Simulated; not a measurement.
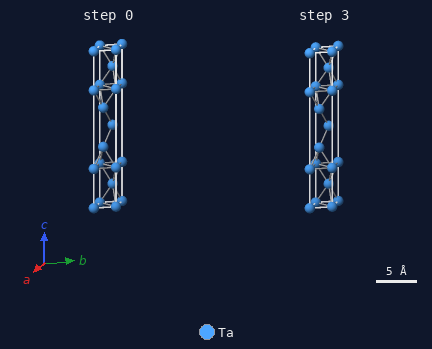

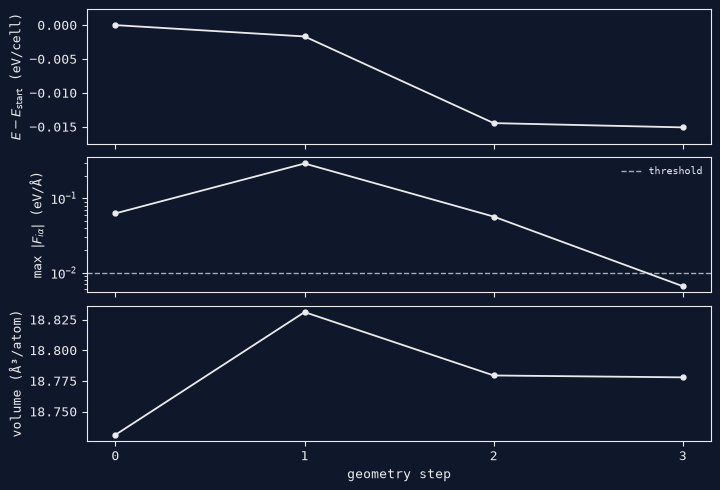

First and last geometry of a relaxation of a crystal of Ta (a generated structure, set up in P-6m2), with the history of the run. A ball-and-stick model of the cell of the calculation, seen slightly off an axis.

Case: stacking ABACBCAB.

Level of theory: DFT PBE, scalar-relativistic, plane waves, PAW. Settings: plane-wave cutoff 420 eV; k-point mesh 18 × 18 × 3; occupations gaussian; smearing width 0.1 eV; no spin polarisation; cell and atoms relaxed; force threshold 0.01 eV/Å; at most 45 steps.

Q: Read the history and describe the run.

A: The run was cut off at its time limit before it had confirmed the relaxation, so the last structure need not be the relaxed one. The energy falls by 15.1 meV per cell of the calculation in 3 geometry steps. Largest force component: 0.063 eV/Å at the start, 0.0066 eV/Å at the end. Pressure: 0.49 GPa at the start and 0.00 GPa at the end. The largest moves relative to the cell, 0.017 Å, are those of Ta atoms. Cell: a = b 2.900 → 2.922 Å (+0.7 %), c 20.570 → 20.316 Å (−1.2 %). Volume +0.3 %. Among the contacts that change: Ta–Ta 3.068 → 3.042 Å, Ta–Ta 2.900 → 2.922 Å. The space group stays P-6m2 (No. 187). The run took 10 min on 1 thread of Intel(R) Xeon(R) Processor @ 2.50GHz (Skylake/Cascade Lake), on a shared host, peak memory 0.74 GiB.
